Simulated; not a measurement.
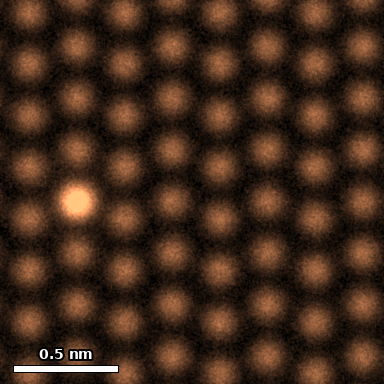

Dark-field STEM-like image of Al (P6_3/mmc, No. 194) along [100]. Simulated incoherent Z contrast: every atom adds Z^1.7 spread by a probe of 1.28 Å full width; channelling and multiple scattering are left out. The probe carries 25 % of its weight in a tail 2.5 times as wide. The display is stretched by a gamma of 0.8; percentages refer to the linear signal. Shot noise was added.

The sample is 4 repeats (11.5 Å) thick. One point defect was put into the perfect crystal, without relaxing the atoms around it. Brightness is counted from the darkest point of the image. Host structure: the geometry given to an electronic-structure calculation, possibly off equilibrium; the starting structure was generated, so it need not be a known form of this composition.

**Where is the defect (in Å from the left and the top edge), and what does its contrast suggest?**

At about 4 Å from the left and 10 Å from the top. The column is brighter, which points to a heavier atom. The column holds 4 atoms (Al) through the sample, and one Al atom is replaced by In, so its peak rises to about 340 % of that of its equals.

The HSE06 single point behind this (2 atoms in its input) needed 78 s (wall time) on 4 threads (processor not recorded). The program was a development build.
